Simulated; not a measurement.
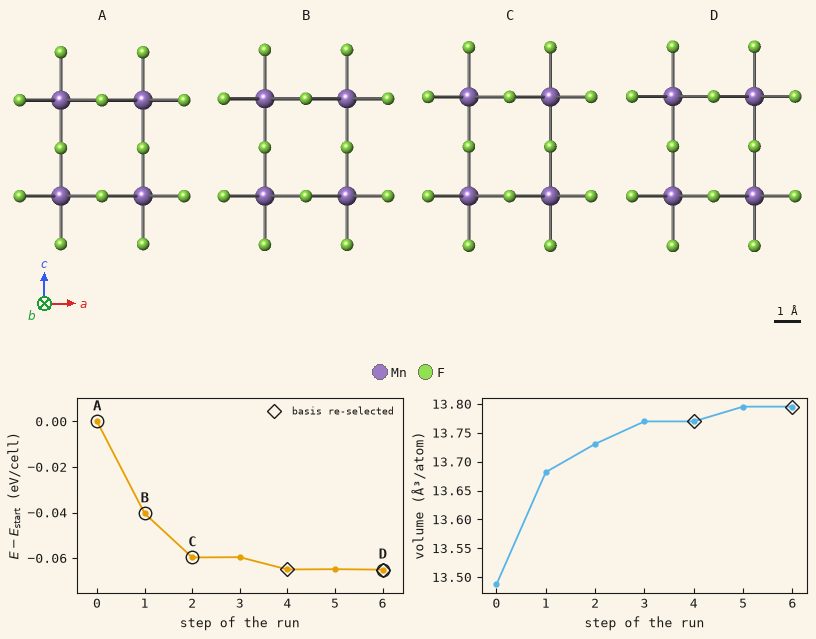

Frames of a relaxation of crystalline MnF$_{2}$ (a generated structure, set up in P4/mmm) (coarse preliminary run), marked on the history of the run. Style: ball-and-stick. Shown: the cell of the calculation, along the b axis.

Method: DFT PBE, scalar-relativistic, plane waves, PAW. Set-up: plane-wave cutoff 420 eV; k-point mesh 6 × 6 × 4; occupations gaussian; smearing width 0.1 eV; collinear spin; cell and atoms relaxed; force threshold 0.04 eV/Å; at most 70 steps.

Describe the path.

No atom moves by more than 0.005 Å relative to the cell. The volume changes by +2.3 %, with a = b 3.260 → 3.236 Å (−0.8 %), c 3.807 → 3.953 Å (+3.8 %). Among the contacts that change: F–Mn 1.903 → 1.976 Å, F–Mn 2.305 → 2.288 Å. The space group stays P4/mmm (No. 123). The energy falls by 65.0 meV per cell of the calculation in 4 accepted moves (6 points after the start). All forces vanish by symmetry, so only the cell relaxes. Pressure: 4.62 GPa at the start and 0.03 GPa at the end. At 2 points the geometry stayed and the basis and grid were re-selected for the new cell (energy shift of 5.4 meV per cell of the calculation at most each time). Cost: 14 s on 1 thread of AMD EPYC 7R43 64-Core Processor (Zen 3) (shared host), peak memory 0.39 GiB. Energy changes below include the shifts from bases selected anew. From step 0 to 1: volume +1.4 %, energy −40.4 meV per cell of the calculation. From step 1 to 2: volume +0.4 %, energy −19.3 meV per cell of the calculation. From step 2 to 6: volume +0.5 %, energy −5.4 meV per cell of the calculation.
